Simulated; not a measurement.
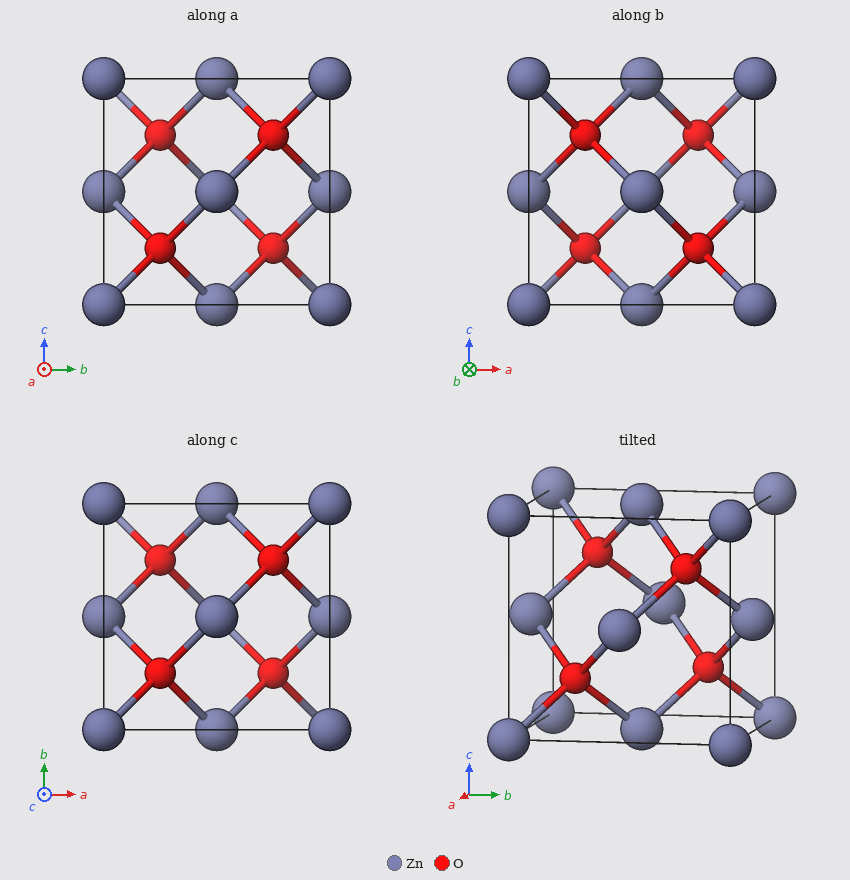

Ball-and-stick model, viewed along the a axis, along the b axis, along the c axis and slightly off an axis. The edges of the conventional unit cell are marked.

Lattice parameters: a = 4.7804 Å, b = 4.7804 Å, c = 4.7804 Å, α = 90.000°, β = 90.000°, γ = 90.000°.

**Express the structure as a CIF with its space group and independent sites.**

```cif
data_structure
_symmetry_space_group_name_H-M 'F -4 3 m'
_symmetry_Int_Tables_number 216
_cell_length_a 4.7804
_cell_length_b 4.7804
_cell_length_c 4.7804
_cell_angle_alpha 90.000
_cell_angle_beta 90.000
_cell_angle_gamma 90.000
_cell_volume 109.24
loop_
_atom_site_label
_atom_site_type_symbol
_atom_site_symmetry_multiplicity
_atom_site_Wyckoff_symbol
_atom_site_fract_x
_atom_site_fract_y
_atom_site_fract_z
_atom_site_occupancy
Zn1 Zn 4 a 0.0000 0.0000 0.0000 1
O1 O 4 d 0.2500 0.2500 0.7500 1
```

The model was built from a structure type filled with these elements by a generator (whether the compound takes this form wasn't checked). The cell was then strained or its atoms displaced on purpose. A calculation with the program used it as input.

At this level of theory the cell isn't at rest (stretched, at -11 GPa), so its distances can differ from those at equilibrium, the more so the softer the solid.

Cost: the PBE single point behind this (2 atoms in its input) took 1.2 s on 2 threads of Arm Neoverse V1. The command was `dft run input.yaml --threads 2 --pin off --max-ram 2211MiB --backend cpu --events-out ev --progress --plain --runs-dir out`. The host was shared, and the program was a development build.
